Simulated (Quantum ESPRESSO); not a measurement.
**Single-point calculation of TaN (part 2 of 2)**

Continued. System: TaN (Pm-3m, 2 atoms in the cell). Method: Kohn-Sham DFT of a periodic cell, PBE, SSSP 1.3 efficiency PBE, no spin polarisation (Quantum ESPRESSO 7.5); cutoff 816.34 eV, 10×10×10 k-mesh, fermi-dirac of 0.05 eV. The structure was built on a prototype by a generator; it need not be a known phase.

Geometry of the input (Å; fractional positions):
```
2.7323  0.0000  0.0000
0.0000  2.7323  0.0000
0.0000  0.0000  2.7323
Ta 0.0000  0.0000  0.0000
N  0.5000  0.5000  0.5000
```

### Log, continued
```
          k = 0.0000 0.1000 0.3000 (  1087 PWs)   bands (ev):

   -46.9604 -13.9002 -13.0617 -12.9200   5.4015  14.1454  17.4113  18.1772
    18.7013  22.9800  25.6511  25.9489  27.3467  28.8177  34.0379

          k = 0.0000 0.1000 0.4000 (  1087 PWs)   bands (ev):

   -46.9372 -14.2139 -13.0258 -12.8875   6.1052  12.8935  17.3492  17.7844
    18.7116  25.0693  25.9809  26.4895  27.2520  29.9529  32.7252

          k = 0.0000 0.1000-0.5000 (  1092 PWs)   bands (ev):

   -46.9283 -14.3304 -13.0120 -12.8750   6.4237  12.3859  17.2794  17.6366
    18.7576  25.9623  26.2077  26.7421  27.1153  31.4045  32.2645

          k = 0.0000 0.2000 0.2000 (  1077 PWs)   bands (ev):

   -46.9661 -13.4813 -13.4146 -12.9289   5.0840  15.3913  16.7352  18.5720
    19.2148  21.9661  24.8160  24.8175  27.4304  28.8525  36.4298

          k = 0.0000 0.2000 0.3000 (  1080 PWs)   bands (ev):

   -46.9378 -13.8505 -13.3915 -12.8903   5.6166  14.3886  16.7731  18.3780
    19.4408  23.4545  24.5578  24.8302  27.1506  29.5410  35.4579

          k = 0.0000 0.2000 0.4000 (  1094 PWs)   bands (ev):

   -46.9148 -14.1571 -13.3491 -12.8589   6.0853  13.5231  16.8334  18.1674
    19.3785  24.7652  25.1052  25.2603  26.5479  30.4419  34.4926

          k = 0.0000 0.2000-0.5000 (  1092 PWs)   bands (ev):

   -46.9060 -14.2712 -13.3326 -12.8468   6.2788  13.1892  16.8363  18.0763
    19.3397  25.0488  25.4000  25.8400  26.1222  32.6783  32.7011

          k = 0.0000 0.3000 0.3000 (  1077 PWs)   bands (ev):

   -46.9098 -13.8150 -13.7525 -12.8534   5.8537  14.4544  16.4508  18.6014
    19.8225  23.8328  24.3016  24.4827  26.3821  29.8233  36.5162

          k = 0.0000 0.3000 0.4000 (  1080 PWs)   bands (ev):

   -46.8870 -14.0859 -13.7299 -12.8232   6.0232  14.3522  16.4286  18.7347
    19.6804  23.7043  24.1817  25.4134  25.8812  30.6106  36.0610

          k = 0.0000 0.3000-0.5000 (  1086 PWs)   bands (ev):

   -46.8783 -14.1969 -13.7106 -12.8117   6.0825  14.2977  16.4460  18.7673
    19.5616  23.9197  24.1608  24.8116  26.4374  32.3529  33.8750

          k = 0.0000 0.4000 0.4000 (  1067 PWs)   bands (ev):

   -46.8644 -14.0374 -14.0145 -12.7942   5.9460  15.1332  16.2491  19.2989
    19.3177  23.1328  23.5388  24.2374  27.3297  31.2446  36.8939

          k = 0.0000 0.4000-0.5000 (  1074 PWs)   bands (ev):

   -46.8558 -14.1358 -14.0032 -12.7830   5.9107  15.4814  16.2337  18.9819
    19.5871  23.1520  23.2987  23.5321  28.0643  32.6029  34.7427

          k = 0.0000-0.5000-0.5000 (  1092 PWs)   bands (ev):

   -46.8472 -14.1122 -14.1122 -12.7721   5.8421  16.1744  16.1744  18.4184
    20.0684  22.8835  22.8835  22.9880  29.1063  33.6215  35.0691

          k = 0.1000 0.1000 0.1000 (  1087 PWs)   bands (ev):

   -47.0032 -13.1552 -13.1158 -13.1158   4.3223  17.1075  17.1075  17.7001
    19.9218  19.9218  25.5007  25.9302  25.9302  27.6471  38.3754

          k = 0.1000 0.1000 0.2000 (  1082 PWs)   bands (ev):

   -46.9803 -13.4773 -13.1035 -13.0817   4.8169  15.8384  17.1797  17.8610
    19.4287  21.1451  25.0666  26.2920  26.3695  28.3011  36.4642

          k = 0.1000 0.1000 0.3000 (  1082 PWs)   bands (ev):

   -46.9518 -13.8814 -13.0596 -13.0393   5.4851  14.3134  17.1332  18.0600
    19.0767  22.9841  24.8559  26.6022  26.8942  28.9254  34.6385

          k = 0.1000 0.1000 0.4000 (  1082 PWs)   bands (ev):

   -46.9287 -14.1928 -13.0234 -13.0046   6.1145  13.1323  16.9507  18.0248
    19.0165  24.6119  25.4111  26.4381  27.3313  30.0329  33.3925

          k = 0.1000 0.1000-0.5000 (  1080 PWs)   bands (ev):

   -46.9198 -14.3084 -13.0095 -12.9913   6.3919  12.6660  16.8516  17.9792
    19.0398  25.1111  25.6836  26.5179  27.5057  31.7298  33.3173

          k = 0.1000 0.2000 0.2000 (  1086 PWs)   bands (ev):

   -46.9575 -13.4665 -13.4000 -13.0581   5.1997  15.6738  16.6517  17.7384
    19.8430  21.5924  25.2001  25.2707  26.9155  28.7072  37.0611

          k = 0.1000 0.2000 0.3000 (  1080 PWs)   bands (ev):

   -46.9293 -13.8325 -13.3776 -13.0165   5.6918  14.6284  16.5526  18.0020
    19.7950  22.9276  24.6202  25.5924  26.8742  29.2681  36.0773

          k = 0.1000 0.2000 0.4000 (  1086 PWs)   bands (ev):

   -46.9064 -14.1369 -13.3358 -12.9824   6.1217  13.7409  16.3886  18.2832
    19.7132  23.7070  24.7517  26.0078  26.9563  30.3473  35.0870

          k = 0.1000 0.2000-0.5000 (  1094 PWs)   bands (ev):

   -46.8976 -14.2503 -13.3195 -12.9693   6.2980  13.4035  16.2976  18.3989
    19.6849  24.0612  24.3628  26.5348  27.0789  32.6255  32.8398

          k = 0.1000 0.3000 0.3000 (  1075 PWs)   bands (ev):

   -46.9014 -13.7975 -13.7361 -12.9767   5.9253  14.6590  16.2051  18.0802
    20.1892  23.3416  24.3849  25.2547  26.3426  29.7400  37.0836

          k = 0.1000 0.3000 0.4000 (  1087 PWs)   bands (ev):

   -46.8787 -14.0669 -13.7139 -12.9442   6.0979  14.4591  16.0189  18.4362
    20.0864  23.4350  23.8867  26.0221  26.3165  30.6404  36.1273

          k = 0.1000 0.3000-0.5000 (  1088 PWs)   bands (ev):

   -46.8700 -14.1772 -13.6949 -12.9317   6.1600  14.3697  15.9147  18.7356
    19.9108  23.3861  23.6068  26.0506  26.8174  32.4745  33.6721

          k = 0.1000 0.4000 0.4000 (  1073 PWs)   bands (ev):

   -46.8561 -14.0192 -13.9969 -12.9129   6.0535  15.0272  15.8687  18.5839
    19.7952  23.2699  23.4921  25.2750  27.4249  31.2840  36.7545

          k = 0.1000 0.4000-0.5000 (  1076 PWs)   bands (ev):

   -46.8475 -14.1172 -13.9857 -12.9009   6.0308  15.2967  15.7639  18.8533
    19.3861  23.1235  23.4871  24.8847  28.1384  32.6436  34.4758

          k = 0.1000-0.5000-0.5000 (  1076 PWs)   bands (ev):

   -46.8389 -14.0940 -14.0940 -12.8891   5.9775  15.7426  15.7426  18.8352
    19.0115  23.3908  23.3908  24.1376  29.1343  33.6459  34.7803

          k = 0.2000 0.2000 0.2000 (  1072 PWs)   bands (ev):

   -46.9350 -13.4508 -13.3618 -13.3618   5.5023  16.3887  16.3887  16.4134
    21.0189  21.0189  25.4674  26.1244  26.1244  28.4697  38.5532

          k = 0.2000 0.2000 0.3000 (  1080 PWs)   bands (ev):

   -46.9070 -13.7855 -13.3630 -13.3141   5.8839  15.1289  15.9928  17.3196
    20.6982  22.4551  24.6393  25.9283  26.9222  28.9057  37.6153

          k = 0.2000 0.2000 0.4000 (  1085 PWs)   bands (ev):

   -46.8842 -14.0836 -13.3218 -13.2751   6.2090  14.2306  15.6370  18.1497
    20.6125  23.0240  23.8675  26.5162  27.4828  30.2141  36.1069

          k = 0.2000 0.2000-0.5000 (  1076 PWs)   bands (ev):

   -46.8755 -14.1948 -13.3056 -13.2601   6.3395  13.9039  15.4965  18.5204
    20.6081  22.9820  23.4945  27.0658  27.6869  32.7103  32.8661

          k = 0.2000 0.3000 0.3000 (  1079 PWs)   bands (ev):

   -46.8793 -13.7519 -13.6931 -13.2895   6.1151  15.0158  15.5936  17.1478
    21.2833  22.9996  23.9057  26.3070  26.8565  29.3540  38.5939

          k = 0.2000 0.3000 0.4000 (  1082 PWs)   bands (ev):

   -46.8567 -14.0168 -13.6719 -13.2515   6.2995  14.5652  15.1664  17.6798
    21.2106  23.2991  23.5900  26.9013  27.1846  30.4825  36.1235

          k = 0.2000 0.3000-0.5000 (  1074 PWs)   bands (ev):

   -46.8481 -14.1252 -13.6537 -13.2368   6.3697  14.4024  14.9539  18.0027
    21.0848  23.2101  23.4531  27.3665  27.4173  32.6218  33.1845

          k = 0.2000 0.4000 0.4000 (  1066 PWs)   bands (ev):

   -46.8344 -13.9712 -13.9502 -13.2151   6.3562  14.5764  15.0154  17.3232
    20.9744  23.6780  24.3115  26.6757  27.6707  31.1798  35.9596

          k = 0.2000 0.4000-0.5000 (  1070 PWs)   bands (ev):

   -46.8258 -14.0680 -13.9394 -13.2011   6.3734  14.7107  14.7850  17.2367
    20.8245  24.0383  24.2801  26.4944  28.3090  32.6350  33.7279

          k = 0.2000-0.5000-0.5000 (  1072 PWs)   bands (ev):

   -46.8173 -14.0459 -14.0459 -13.1872   6.3693  14.8059  14.8059  16.8599
    20.7181  24.5829  24.5829  25.8425  29.2084  33.6613  33.9540

          k = 0.3000 0.3000 0.3000 (  1072 PWs)   bands (ev):

   -46.8518 -13.7143 -13.6393 -13.6393   6.3571  14.8969  14.8969  16.7069
    22.9443  22.9443  23.3075  27.2012  27.2012  29.2971  38.2358

          k = 0.3000 0.3000 0.4000 (  1077 PWs)   bands (ev):

   -46.8295 -13.9541 -13.6389 -13.5953   6.5616  14.3750  14.4305  16.7154
    23.0127  23.0880  24.1988  27.4372  27.7921  30.2888  35.7884

          k = 0.3000 0.3000-0.5000 (  1080 PWs)   bands (ev):

   -46.8210 -14.0600 -13.6216 -13.5783   6.6423  14.1842  14.2236  16.7336
    23.0555  23.1604  24.2813  27.8675  27.9989  32.4988  32.7682

          k = 0.3000 0.4000 0.4000 (  1072 PWs)   bands (ev):

   -46.8074 -13.9112 -13.8917 -13.5728   6.7845  13.9483  14.1383  15.8933
    23.1530  24.5433  25.2080  27.7340  27.9656  30.7502  35.0470

          k = 0.3000 0.4000-0.5000 (  1072 PWs)   bands (ev):

   -46.7989 -14.0064 -13.8815 -13.5564   6.8722  13.8578  13.9782  15.5575
    23.2475  25.2320  25.3253  27.7327  28.4698  32.3329  32.6899

          k = 0.3000-0.5000-0.5000 (  1060 PWs)   bands (ev):

   -46.7904 -13.9858 -13.9858 -13.5404   6.9614  13.8706  13.8706  15.0030
    23.3395  26.0274  26.0274  27.2291  29.3017  32.7286  32.7286

          k = 0.4000 0.4000 0.4000 (  1058 PWs)   bands (ev):

   -46.7854 -13.8688 -13.8438 -13.8438   7.1939  13.5196  13.5196  14.7200
    25.2795  25.9190  25.9190  28.1953  28.1953  30.5397  34.2323

          k = 0.4000 0.4000-0.5000 (  1074 PWs)   bands (ev):

   -46.7770 -13.9560 -13.8414 -13.8254   7.3712  13.2991  13.4233  14.2105
    26.0410  26.2013  26.6275  28.2803  28.6232  31.7283  31.7990

          k = 0.4000-0.5000-0.5000 (  1072 PWs)   bands (ev):

   -46.7686 -13.9365 -13.9365 -13.8151   7.5971  13.2209  13.2209  13.5734
    26.5581  27.4864  27.4864  28.0990  29.3786  31.3392  31.3392

          k =-0.5000-0.5000-0.5000 (  1064 PWs)   bands (ev):

   -46.7603 -13.9175 -13.9175 -13.9175   7.9102  12.9910  12.9910  12.9910
    28.3925  28.3925  28.3925  29.4083  29.4083  30.4424  30.4424

     the Fermi energy is    22.1932 ev

!    total energy              =    -162.12772343 Ry
     estimated scf accuracy    <          2.5E-11 Ry
     smearing contrib. (-TS)   =      -0.00001099 Ry
     internal energy E=F+TS    =    -162.12771243 Ry

     The total energy is F=E-TS. E is the sum of the following terms:
     one-electron contribution =      -0.60632672 Ry
     hartree contribution      =      13.14888793 Ry
     xc contribution           =     -47.87428841 Ry
     ewald contribution        =    -126.79598524 Ry

     convergence has been achieved in  11 iterations

     negative rho (up, down):  9.834E-02 0.000E+00

     Forces acting on atoms (cartesian axes, Ry/au):

     atom    1 type  1   force =     0.00000000    0.00000000    0.00000000
     atom    2 type  2   force =     0.00000000    0.00000000    0.00000000

     Total force =     0.000000     Total SCF correction =     0.000000

     Computing stress (Cartesian axis) and pressure

     negative rho (up, down):  9.834E-02 0.000E+00
          total   stress  (Ry/bohr**3)                   (kbar)     P=       55.95
   0.00038033   0.00000000   0.00000000           55.95        0.00        0.00
   0.00000000   0.00038033   0.00000000            0.00       55.95        0.00
   0.00000000   0.00000000   0.00038033            0.00        0.00       55.95

=------------------------------------------------------------------------------=
   JOB DONE.
=------------------------------------------------------------------------------=
```

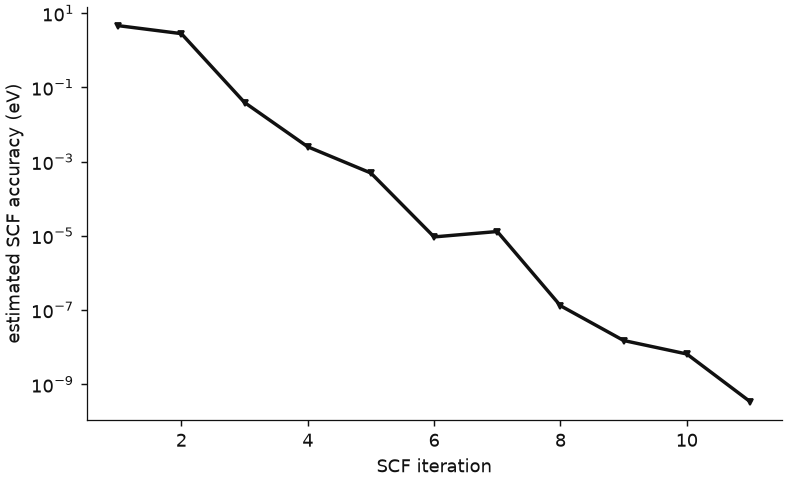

**Figure 1.** Convergence of the self-consistent field: estimated SCF accuracy against the iteration. The field takes 11 iterations in all.

### Key numbers

- outcome: converged
- space group (tolerance 0.01 Å): Pm-3m (221)
- electrons treated: 18
- free energy: −2205.8601 eV
- Fermi energy: 22.193 eV
- gap on the k-point mesh: none (metallic)
- pressure: 5.59 GPa
- largest force (length of the vector): under 0.001 eV/Å
- hardware: 1 thread of Arm Neoverse V1, 112 GiB of memory available, shared host
- wall time: 19 s
- peak memory: 0.2 GiB

### Notes

Notes on the run: negative rho. Spin–orbit coupling is left out, which matters for Ta. The cell is under a pressure of 5.6 GPa at this level, so it is not at its volume of zero pressure.
